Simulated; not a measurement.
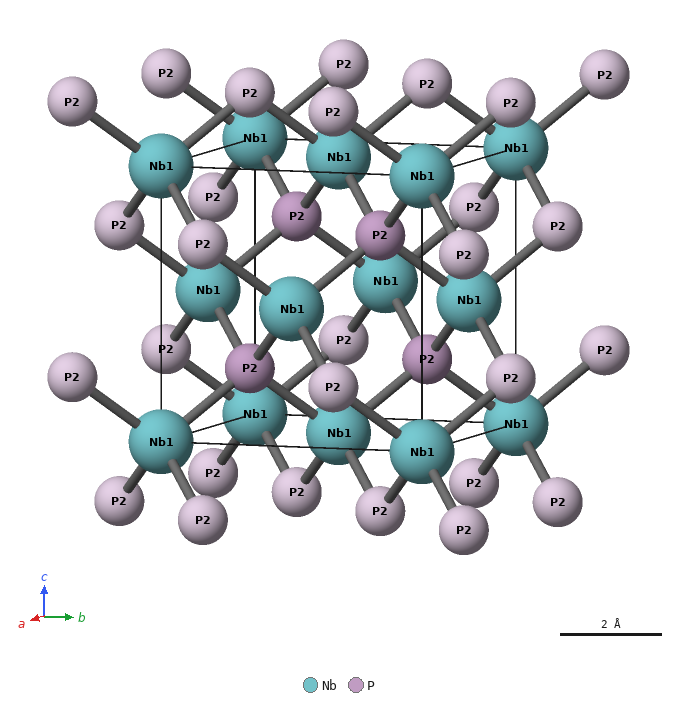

Figure 1. The structure (ball-and-stick view of the cell 4 times as large as that of the calculation, set on its symmetry axes, seen slightly off an axis; neighbours outside the cell are drawn fainter; atoms are numbered from 1 in the order of the input). Near neighbours in the crystal (not all of them lie inside the picture): Nb has 4 P at 2.39 Å; P has 4 Nb at 2.39 Å.

Band-structure calculation of NbP

- system: NbP (2 atoms in the cell)
- method: DFT PBEsol, scalar-relativistic, plane waves, PAW, no spin polarisation

The structure was built on a prototype by a generator; it need not be a known phase. Figures and captions count atoms from 1; the log counts them from 0 in places.

Input
```yaml
crystal:
  lattice:
    - [0.0, 2.7634058242, 2.7634058242]
    - [2.7634058242, 0.0, 2.7634058242]
    - [2.7634058242, 2.7634058242, 0.0]
  atoms:
    - { symbol: Nb, position: [0.0, 0.0, 0.0] }
    - { symbol: P, position: [0.25, 0.25, 0.25] }
basis:
  ecutwfc: 420
  ecutrho_ratio: 4
kpoints:
  mp_grid: { grid: [10, 10, 10] }
  band_path:
    path:
      - [[0.0, 0.0, 0.0], [-0.5, -0.5, 0.0], [-0.375, -0.375, 0.25]]
      - [[-0.375, 0.0, 0.375], [0.0, 0.0, 0.0], [0.0, 0.0, 0.5], [-0.5, -0.25, 0.25], [-0.5, -0.5, 0.0]]
    npoints: 14
hamiltonian:
  xc: pbesol
scf:
  occupations: { method: gaussian, width: 0.05 }
  n_extra_bands: 11
output:
  forces: true
  stress: true
  eigenvalues: true
  populations: true
  dos: { projected: true, de: 0.02, nscf_kmesh: { grid: [15, 15, 15] } }
  bader: false
  write_density: true
  write_potential: true
  elf: true
  volumetric_format: npy
```

Hardware: 4 threads of an Arm (aarch64) CPU, shared host.

Launched with:
```bash
dft run input.yaml --threads 4 --pin off --max-ram 4096MiB --backend cpu --events-out ev --progress --plain --runs-dir out
```

Log
```
scf.n_extra_bands = 11 over 9 filled bands (N_el = 18.0): the run solves 20 bands
Engine: dft, aarch64-unknown-linux-gnu
Pseudopotentials: kind: paw
Pseudopotential: Nb, paw, valence charge 13, recommended cutoff 420 eV (normal), Nb.paw
Pseudopotential: P, paw, valence charge 5, recommended cutoff 420 eV (normal), P.paw
Functional definition: PBEsol
  exchange = pbesol_x
  correlation = pbesol_c
Crystal: 2 atoms, lattice volume = 42.205 Å³
Basis set: ecut = 420 eV, 869 PW (Γ), exchange–correlation on 54×54×54 points (8 copies of the dense FFT grid, shifted against one another)
Bands: 20, of which v1, the nominal top of the filled ones, is band 9 counted from 1 (8 counted from 0)
Symmetry: 24 space group operations
Space group: F-43m (ITA 216), of the structure as read, at distance tolerance 3.5e-5 Å
k-points: 47 of 1000 (time reversal used)
Non-local potential: Nb, projectors of the file, l = 0: 3, l = 1: 2, l = 2: 2, l = 3: 1
Non-local potential: P, projectors of the file, l = 0: 2, l = 1: 2, l = 2: 2
PAW form: soft (Blöchl's): semilocal exchange-correlation on the pseudo side does not see the compensation charge
PAW frozen core: Nb, regenerated for the run's functional, and the local potential with it (the file was generated under x = pbe(κ = 0.804, μ = 0.2195149727645171), c = pbe(β = 0.06672455060314922))
PAW frozen core: P, regenerated for the run's functional, and the local potential with it (the file was generated under x = pbe(κ = 0.804, μ = 0.2195149727645171), c = pbe(β = 0.06672455060314922))
PAW one-centre angular grid: Nb, 590 points (default); XC on 64 Gauss nodes
PAW one-centre angular grid: P, 110 points (default); XC on 64 Gauss nodes
Initial density: superposition of atomic densities (neutral atoms: chi_scale 0, normalization atom), corrected by the library's trained network
Initial wavefunctions: pseudopotential atomic-orbital guess
Functional: x = pbesol(κ = 0.804, μ = 0.12345679012345678), c = pbesol(β = 0.046)
SCF iter   1: F=—  HF=-5235.545856 eV  |F-HF|=—  |Δ(HF+E_count)|=         —  Δρ=4.26e-3  dr2=1.02e-2  ethr=1.77e-3  ⟨swp⟩=6.1  Hψ=5532  notcnv=0  defer=41
preconditioner: auto → Kerker (q_TF=auto, 2.367 Å⁻¹)  [metal: Δε(μ)=0.005 eV  Ē_g=11.975 eV  σ=0.050 eV  W_gap=0.06  n_scr=14 (ndim 8)  ℏωp=18.1 eV  f_vac=0.000  D(μ)=2.52/eV (n_scr^D=26)]
SCF iter   2: F=—  HF=-5235.543201 eV  |F-HF|=—  |Δ(HF+E_count)|=   2.66e-3  Δρ=2.05e-3  dr2=2.20e-3  ethr=5.67e-5  ⟨swp⟩=2.1  Hψ=1592  notcnv=0  defer=135
SCF iter   3: F=—  HF=-5235.542744 eV  |F-HF|=—  |Δ(HF+E_count)|=   4.57e-4  Δρ=6.12e-4  dr2=2.38e-4  ethr=1.22e-5  ⟨swp⟩=2.0  Hψ=899  notcnv=0  defer=135
SCF iter   4: F=—  HF=-5235.542716 eV  |F-HF|=—  |Δ(HF+E_count)|=   2.76e-5  Δρ=1.80e-4  dr2=2.02e-5  ethr=1.32e-6  ⟨swp⟩=2.2  Hψ=928  notcnv=0  defer=135
SCF iter   5: F=—  HF=-5235.542719 eV  |F-HF|=—  |Δ(HF+E_count)|=   2.44e-6  Δρ=6.70e-5  dr2=2.42e-6  ethr=1.12e-7  ⟨swp⟩=2.4  Hψ=999  notcnv=0  defer=135
SCF iter   6: F=-5235.542719 eV  HF=-5235.542719 eV  |F-HF|=3.91e-9  |Δ(HF+E_count)|=   3.73e-7  Δρ=1.14e-5  dr2=8.75e-8  ethr=5.56e-10  ⟨swp⟩=14.3  Hψ=7024  notcnv=0
SCF 1 converged in 6 iterations: F = -5235.542719 eV  dr2 = 8.75e-8
  greatest PAW one-centre occupation: 0.998 electrons in one spin orbital (limit 2), on the Nb atom at site 0 (counted from 0), in its partial waves of l = 0
```

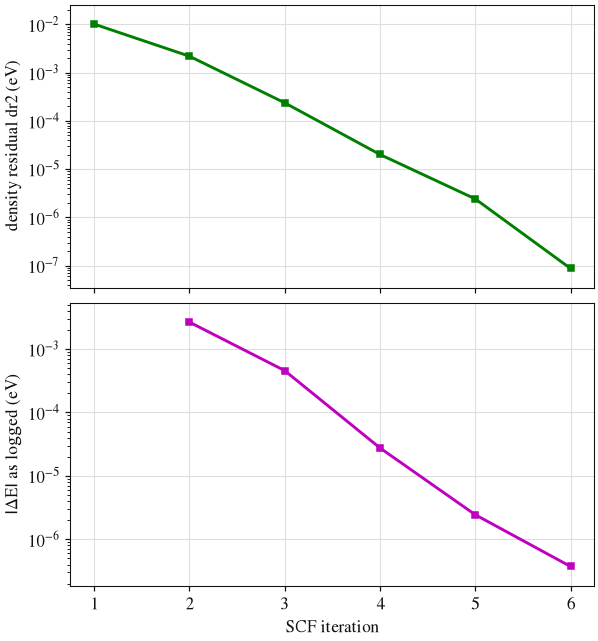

Figure 2. Convergence of the self-consistent field: density residual dr2 and size of the energy change against the SCF iteration. The residual falls at every step.

```
NSCF: frozen V_eff on 86 k-points
NSCF: frozen V_eff on 120 k-points
SCF converged after 6 iterations
Free energy (F): -5235.542719 eV
Harris-Foulkes:  -5235.542719 eV  (|F-HF|=3.91e-9)
Internal energy: -5235.539546 eV  (E = F + TS)
E sigma→0 (E₀):  -5235.541133 eV
Entropy (-TS):   -0.003173 eV (-1.586 meV/atom)
Fermi energy:    10.458532 eV
--- Per-component energies (eV) ---
  E_band       = -153.125505
  E_kinetic    = 465.304755
  E_local      = -1126.476914  (includes V_loc(G=0)·N_el)
  E_nonlocal   = 156.982482
  E_hartree    = 369.986240
  E_xc         = -234.765698
  E_vxc        = -272.200779  (∫ρ·V_xc dr)
  E_paw        = -3572.284674  (= ΣΔE_a)
  E_vpaw       = -116.701567  (= ΣTr[D̂ρ^β])
  E_aug_tail   = 0.000008  (compensation charges beyond the density's cutoff)
  E_ewald      = -1294.520552
  E_core_change = 0.234805  (= ΣΔE_core)
  E_smearing   = -0.003173  (= −TS)
  E_closure    = 0.000000  (closes the sum)
  Σ components = -5235.542719   (vs F -5235.542719, Δ=0.00e0)
--- Forces (eV/Å), atoms counted from 1 ---
  atom   1  Nb     0.00000000    -0.00000000     0.00000000
  atom   2  P      0.00000000     0.00000000    -0.00000000
  max |Σ_I F_I| component: 5.64e-16 eV/Å
--- Stress (GPa, compression-positive) ---
        0.020844      -0.000000      -0.000000
        0.000000       0.020844       0.000000
       -0.000000       0.000000       0.020844
  P = ⅓ Tr σ = 0.0208 GPa (0.208 kbar)
--- Band table (eV; the first three rows and the last of 47) ---
  k-point 0: bands = ["-44.6646", "-20.7837", "-20.7837", "-20.7837", "-1.0216", "6.6560", "6.6560", "6.6560", "10.4583", "10.4583", "13.3829", "16.2623", "16.2623", "16.2623", "19.0980", "19.0980", "19.0980", "23.1500", "24.6251", "24.6251"]
  k-point 1: bands = ["-44.6640", "-20.7943", "-20.7852", "-20.7852", "-0.9212", "6.5288", "6.7151", "6.7151", "10.4070", "10.4070", "13.7108", "15.8635", "16.3048", "16.3048", "18.5352", "19.0341", "19.0341", "23.2866", "23.8699", "23.8699"]
  k-point 2: bands = ["-44.6625", "-20.8220", "-20.7892", "-20.7892", "-0.6523", "6.2723", "6.8591", "6.8591", "10.3484", "10.3484", "13.9842", "15.3691", "16.0954", "16.0954", "17.6218", "19.1342", "19.1342", "23.4554", "23.4554", "23.8796"]
  k-point 46: bands = ["-44.6564", "-20.8746", "-20.8415", "-20.8236", "0.4665", "6.0684", "7.2188", "8.3278", "9.0692", "10.4579", "11.6127", "12.5743", "13.9592", "18.4704", "19.5139", "19.5883", "20.5632", "24.1189", "24.2425", "24.9957"]
--- Löwdin populations: 2 sites ---
  site symbol       q [e]
     0     Nb     12.8156
     1      P      5.0660
  spilling = 0.006580 (of n_electrons = 18.000000)
```

File populations.tsv
```
# site	symbol	l	j	q
# orbitals = lowdin
# n_electrons = 18.000000
# spilling = 0.006580
0	Nb	0_4S	-	1.933607
0	Nb	0_5S	-	0.567962
0	Nb	1_4P	-	5.970064
0	Nb	2_4D	-	4.343957
1	P	0_3S	-	1.412384
1	P	1_3P	-	3.653582
```

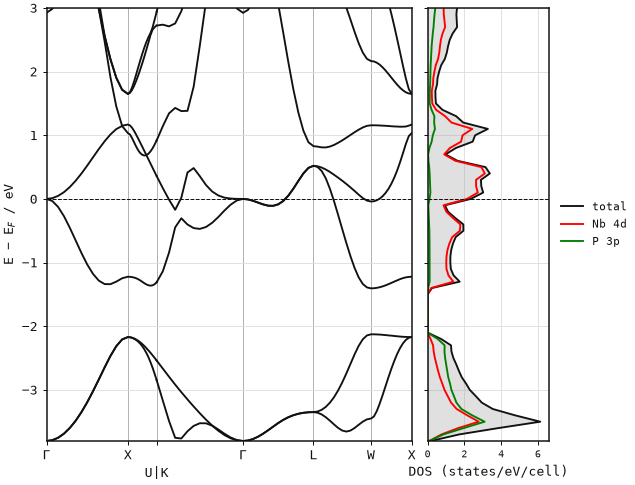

Figure 3. Band structure along Γ–X–U|K–Γ–L–W–X and density of states (projected on Löwdin-orthogonalised atomic shells), with energies from the Fermi level. Bands cross the Fermi level: a metal at this level of theory.

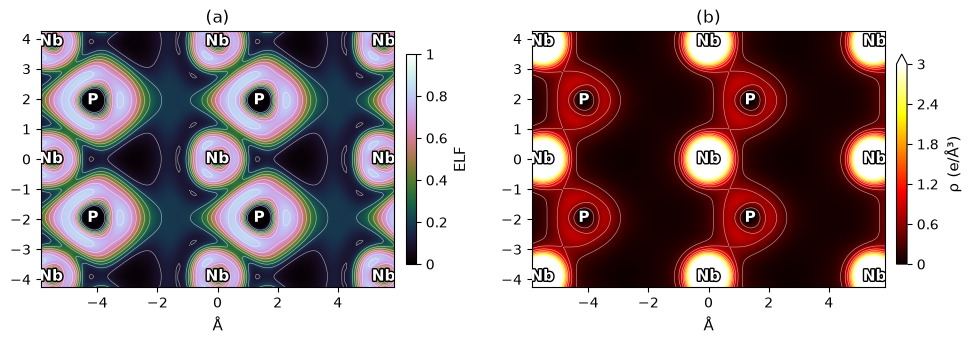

Figure 4. (a) electron localisation function; (b) valence charge density (pseudo) on the (101) plane of the conventional cell. Atoms in the plane: Nb and P. Nb–P (2.39 Å): ρ at the midpoint is about 0.6 e/Å³; the ELF is about 0.45 at the midpoint. Away from the nuclei the density in this plane falls to 0.03 e/Å³ at its lowest. The strong features right at Nb lie inside the PAW spheres (semicore, d or f shells) and say nothing about bonding. In a PAW calculation such maps are meaningful between the atoms, not at the nuclei.

Summary

```json
{"quantity": "outcome", "value": "converged"}
{"quantity": "space group (tolerance 0.01 Å)", "value": "F-43m (216)"}
{"quantity": "electrons treated", "value": "18"}
{"quantity": "free energy", "value": "−5235.5427 eV"}
{"quantity": "Fermi energy", "value": "10.459 eV"}
{"quantity": "gap on the k-point mesh", "value": "none (metallic)"}
{"quantity": "pressure", "value": "0.02 GPa"}
{"quantity": "largest force (length of the vector)", "value": "under 0.001 eV/Å"}
{"quantity": "wall time", "value": "7 s (CPU time 25 s)"}
{"quantity": "peak memory", "value": "0.42 GiB"}
```
